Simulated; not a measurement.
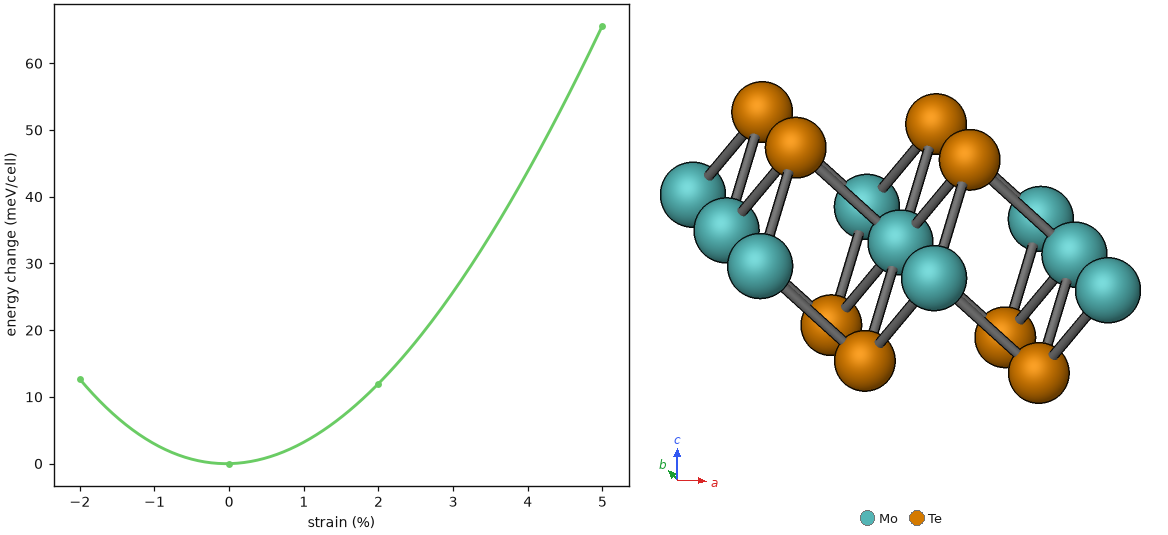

Computed with an electronic-structure code: a free-standing sheet under strain in its plane, atoms relaxed at each strain, energy counts from the given unstrained cell, the sheet is isolated along c, plane waves with PAW datasets, Γ-centred k mesh. Level: PBE with D3(BJ), no spin polarisation.

- wave cutoff: 420 eV
- k mesh: 12×12×1
- occupations: Gaussian
- smearing width: 0.1 eV
- boundary: isolated
- strain kind: along x

Structure:
```
CELL_PARAMETERS angstrom
3.44488 0.00000 0.00000
-1.72244 2.98335 0.00000
0.00000 0.00000 32.00000
ATOMIC_POSITIONS crystal
Mo 0.00000 0.00000 0.50000
Te 0.33333 0.66667 0.55867
Te 0.66667 0.33333 0.44133
```

Caption: Energy change against strain for Te₂Mo (a slab or sheet, periodic in two directions). The slab (repeated in the plane, vacuum cut away) is drawn beside the plot.

The energy rises on both sides of the starting structure, which is therefore the lowest of these points. The energy change is 12.66 meV/cell at strain −2 % and 65.65 meV/cell at 5 %; the lowest computed point is at strain 0 % (0.00 meV/cell).

One of the inputs:
```
crystal:
  lattice:
    - [3.5137755182, 0.0, 0.0]
    - [-1.7568877591, 2.9833518255, 0.0]
    - [0.0, 0.0, 32.0]
  atoms:
    - { symbol: Mo, position: [0.0, 0.0, 0.5] }
    - { symbol: Te, position: [0.3333333333, 0.6666666667, 0.5586699583] }
    - { symbol: Te, position: [0.6666666667, 0.3333333333, 0.4413300417] }
  periodic: [true, true, false]
basis:
  ecutwfc: 420
kpoints:
  mp_grid: { grid: [12, 12, 1] }
  band_path:
    path:
      - [0, 0, 0]
      - [0.5, 0, 0]
      - [0.3333333333333, 0.3333333333333, 0]
      - [0, 0, 0]
    npoints: 8
hamiltonian:
  xc: pbe
  dispersion: d3bj
scf:
  occupations: { method: gaussian, width: 0.1 }
output:
  forces: true
  stress: true
  eigenvalues: true
  write_density: true
  write_potential: true
  elf: true
  volumetric_format: npy
relax:
  adjacent_minimum: "off"
  f_tol: 0.01
  max_steps: 40
```

Launched with:
```bash
dft run input.yaml --threads 1 --pin off --max-ram 2560MiB --backend cpu --events-out ev --progress --plain --runs-dir out
```

Run times: 3 of the runs behind this (PBE+D3(BJ) relaxation; inputs of 3 atoms) took 1.7 to 2.4 min of wall time each, on one thread of Intel Xeon at 2.7 GHz. The hosts were shared, and the program was a development build.
